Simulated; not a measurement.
# Run report: Co, geometry relaxation

- system: Co (P3m1, 11 atoms in the cell)
- method: DFT PBE, scalar-relativistic, plane waves, PAW

The structure was built on a prototype by a generator; it need not be a known phase. The run did not end well. It belongs to a series of runs on one base structure; here: stacking ABABABCABAC. Figures and captions count atoms from 1; the log counts them from 0 in places.

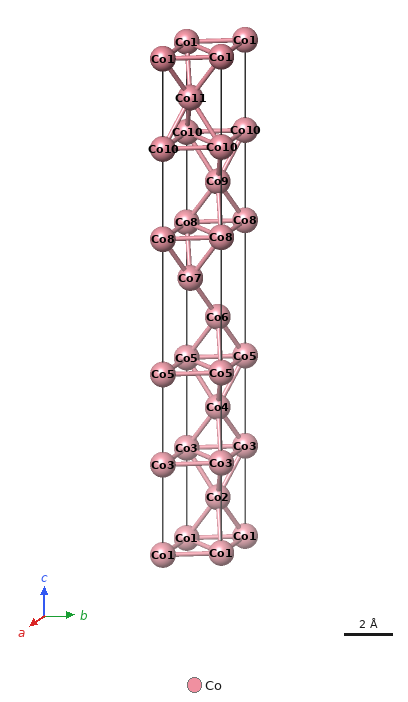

Figure 1. The structure as given in the input (ball-and-stick view of the cell of the calculation, seen slightly off an axis; atoms are numbered from 1 in the order of the input). Near neighbours in the crystal (not all of them lie inside the picture): Co has 12 Co at 2.48 to 2.49 Å.

## Outcome

- outcome: stopped at the time limit
- space group (tolerance 0.01 Å): P3m1 (156)
- hardware: 2 threads of Arm Neoverse N1, 98 GiB of memory available, shared host
- wall time: 1.9 min (CPU time 3.8 min)
- peak memory: 1.6 GiB

The run was cut off by its time limit, so the output is incomplete.

## The input
```yaml
crystal:
  lattice:
    - [2.4922595136, 0.0, 0.0]
    - [-1.2461297568, 2.1583600516, 0.0]
    - [0.0, 0.0, 22.1856483638]
  atoms:
    - { symbol: Co, position: [0.0, 0.0, 0.0], spin: 1.84 }
    - { symbol: Co, position: [0.3333333333, 0.6666666667, 0.0909090909], spin: 1.84 }
    - { symbol: Co, position: [0.0, 0.0, 0.1818181818], spin: 1.84 }
    - { symbol: Co, position: [0.3333333333, 0.6666666667, 0.2727272727], spin: 1.84 }
    - { symbol: Co, position: [0.0, 0.0, 0.3636363636], spin: 1.84 }
    - { symbol: Co, position: [0.3333333333, 0.6666666667, 0.4545454545], spin: 1.84 }
    - { symbol: Co, position: [0.6666666667, 0.3333333333, 0.5454545455], spin: 1.84 }
    - { symbol: Co, position: [0.0, 0.0, 0.6363636364], spin: 1.84 }
    - { symbol: Co, position: [0.3333333333, 0.6666666667, 0.7272727273], spin: 1.84 }
    - { symbol: Co, position: [0.0, 0.0, 0.8181818182], spin: 1.84 }
    - { symbol: Co, position: [0.6666666667, 0.3333333333, 0.9090909091], spin: 1.84 }
basis:
  ecutwfc: 420
kpoints:
  mp_grid: { grid: [18, 18, 2] }
hamiltonian:
  xc: pbe
scf:
  occupations: { method: gaussian, width: 0.1 }
output:
  forces: true
  stress: true
  eigenvalues: true
  populations: true
magnetization:
  spin_polarized: true
relax:
  adjacent_minimum: "off"
  f_tol: 0.01
  max_steps: 45
  cell: { stress_tol: 0.05 }
```

Run as:
```bash
dft run input.yaml --threads 2 --pin off --max-ram 4096MiB --backend cpu --events-out ev --progress --plain --runs-dir out
```

## What the program printed
```
Engine: dft, aarch64-unknown-linux-gnu
Pseudopotentials: kind: paw
Pseudopotential: Co, paw, valence charge 17, recommended cutoff 420 eV (normal), Co.paw
Functional definition: PBE
  parameter kappa = 0.804
  parameter beta = 0.06672455060314922
  exchange = pbe_x(kappa = kappa, mu = beta*pi^2/3)
  correlation = pbe_c(beta = beta)
Crystal: 11 atoms, lattice volume = 119.341 Å³
Basis set: ecut = 420 eV, 2253 PW (Γ), exchange–correlation on 36×36×300 points (8 copies of the dense FFT grid, shifted against one another)
Bands: 125, of which v1, the nominal top of the filled ones, is band 94 counted from 1 (93 counted from 0)
Symmetry: 6 space group operations
Space group: P3m1 (ITA 156), of the structure as read, at distance tolerance 4.9e-5 Å
Magnetic group: BNS 156.49 (UNI 1279), of the structure as read, at distance tolerance 4.9e-5 Å
k-points: 74 of 648 (time reversal used)
Non-local potential: Co, projectors of the file, l = 0: 3, l = 1: 2, l = 2: 3, l = 3: 1
PAW form: soft (Blöchl's): semilocal exchange-correlation on the pseudo side does not see the compensation charge
PAW one-centre angular grid: Co, 590 points (default); XC on 64 Gauss nodes
Initial density: superposition of atomic densities (chi_scale 0.1, normalization cell)
Starting moments: Σ|m| = 20.24 μB on 11 of 11 sites
Initial wavefunctions: pseudopotential atomic-orbital guess
Functional: x = pbe(κ = 0.804, μ = 0.2195149727645171), c = pbe(β = 0.06672455060314922)
SCF iter   1: F=—  HF=-56384.054457 eV  |F-HF|=—  |Δ(HF+E_count)|=         —  Δρ=9.71e-2 (↑3.77e-2 ↓9.71e-2)  dr2=1.25e1  dr2_m=1.04e0  M=18.985 μB ∫|m|=19.739 μB  β_m=0.30  ethr=3.10e-3  ⟨swp⟩=4.8  Hψ=56045  notcnv=0  defer=1072
Mixer restart at iter 1: flushing history
preconditioner: auto → Kerker (q_TF=auto, 2.940 Å⁻¹)  [metal: Δε(μ)=0.002 eV  Ē_g=8.724 eV  σ=0.100 eV  W_gap=0.01  n_scr=38 (ndim 8)  ℏωp=33.8 eV  f_vac=0.000  D(μ)=11.08/eV (n_scr^D=154)]
spin=Collinear: Kerker preconditioning applied to the charge; magnetization (m = ρ↑ − ρ↓) channel mixes plain (no charge-response kernel on spin).
SCF iter   2: F=—  HF=-56380.286509 eV  |F-HF|=—  |Δ(HF+E_count)|=    3.77e0  Δρ=4.12e-2 (↑1.67e-2 ↓4.12e-2)  dr2=9.38e-1  dr2_m=8.29e-1  M=19.054 μB ∫|m|=20.022 μB  β_m=0.37  ethr=3.10e-3  ⟨swp⟩=2.2  Hψ=28929  notcnv=0  defer=2421
SCF iter   3: F=—  HF=-56383.674930 eV  |F-HF|=—  |Δ(HF+E_count)|=    3.39e0  Δρ=2.21e-2 (↑2.21e-2 ↓1.19e-2)  dr2=1.47e-1  dr2_m=2.81e-1  M=18.833 μB ∫|m|=20.073 μB  β_m=0.59  ethr=5.01e-4  ⟨swp⟩=2.0  Hψ=21400  notcnv=0  defer=2421
```
